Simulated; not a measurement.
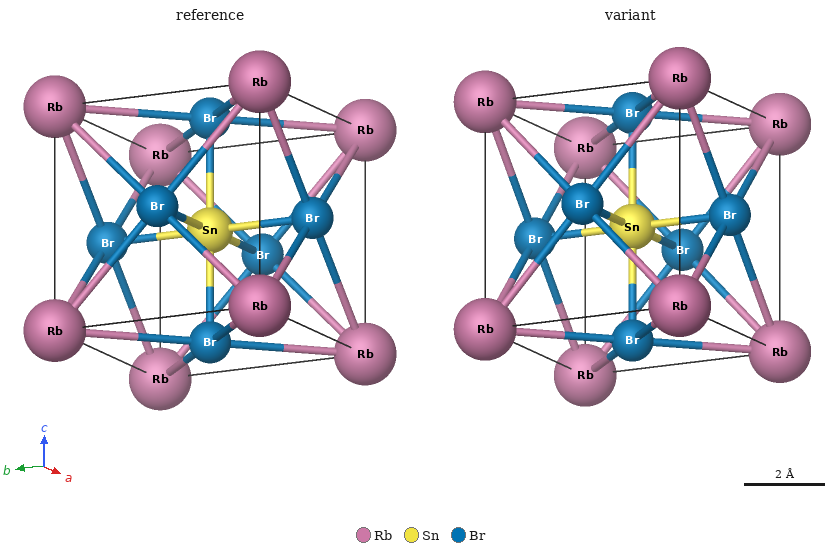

Left: solid RbSnBr$_{3}$ (built on the cubic perovskite type) at its r2SCAN-relaxed geometry. Right: the same structure after one change, at the same scale. Style: ball-and-stick. Shown: the cell of the calculation, from a free direction.

Level of theory: DFT, PBE, plane waves, PAW. (plane-wave cutoff 420 eV; k-point mesh 4 × 4 × 4; occupations fermi dirac; smearing width 0.02 eV; no spin polarisation)

**Which change leads from the left to the right?**

The cell is strained by +1.6 % along c and −5.0 % across it (volume −8.3 %). The atoms and the free axis were relaxed with r2SCAN under that strain, and this is a single point on that geometry.

**And its effect?**

It costs 53.6 meV per atom. Pressure: 0.7 GPa before, 3.1 GPa after. The principal stresses (compression positive) are 0.8 GPa along c and 4.3 GPa across it. All forces vanish by symmetry. The band gap of 0.46 eV closes: the variant is metallic. Among the bonded contacts that change: Br–Rb 4.115 → 3.910 to 4.047 Å, Br–Sn 2.910 → 2.765 to 2.956 Å. The space group (tolerance 0.01 Å) goes from Pm-3m (No. 221) to P4/mmm (No. 123).

Time and hardware: of two timed runs behind this (PBE single point; inputs of 5 atoms), the shorter took 1.9 s of wall time and the longer 2.3 s, on 4 threads of Arm Neoverse V1. Launch command: `dft run input.yaml --threads 4 --pin off --max-ram 4608MiB --backend cpu --events-out ev --progress --plain --runs-dir out`. The hosts were shared with other jobs. The program was a development build.
